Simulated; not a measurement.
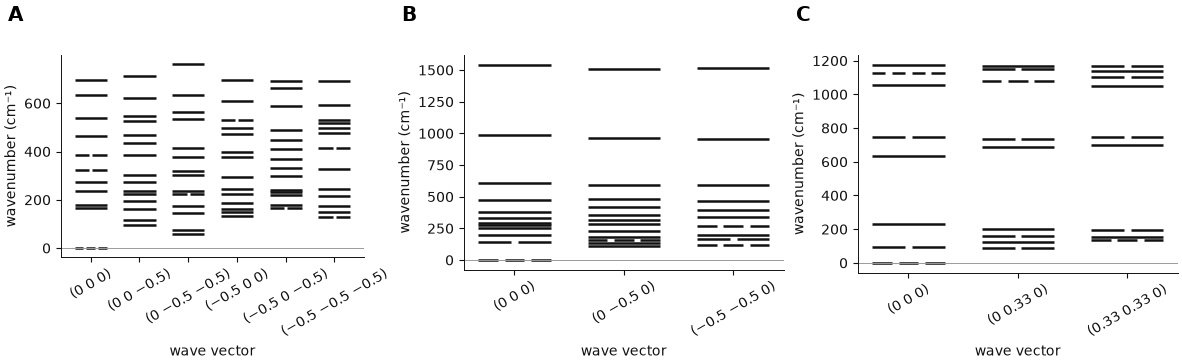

Each panel shows the phonon frequencies at several wave vectors (in fractions of the reciprocal vectors of the given cell) for one of these solids: Ga₂O₃, Amm2 (No. 38), 11.8 Å³/atom; Y₂C₃, C2/m (No. 12), 14.1 Å³/atom; Zr₂H₃, P-3m1 (No. 164), 10.5 Å³/atom.

Method: harmonic phonon frequencies at the irreducible points of a q mesh with atoms at rest in the given cell, q in fractions of the reciprocal cell vectors, no long-range term at q = 0, imaginary frequencies are negative, the first points where there are many; plane waves with PAW datasets. Level: PBE, no spin polarisation.

Which panel belongs to which solid?

Answer. A is Ga₂O₃ (modes from 0.0 to 760.8 cm⁻¹); B is Y₂C₃ (modes from 0.0 to 1539.6 cm⁻¹); C is Zr₂H₃ (modes from 0.0 to 1173.4 cm⁻¹).

For Ga₂O₃, limits of the calculation: vibrations at or below zero.

For Y₂C₃, limits of the calculation: levels loosely converged; metal sensitive to the k mesh; vibrations at or below zero.

For Zr₂H₃, limits of the calculation: metal sensitive to the k mesh.

Run times: 3 timed runs behind this (PBE phonon) took 10 to 36 min of wall time each, on one thread of various Arm Neoverse and Intel Xeon processors. Launch command: `dft run input.yaml --threads 1 --pin off --max-ram 2560MiB --backend cpu --events-out ev --progress --plain --runs-dir out`. The hosts were shared, and the program was a development build.
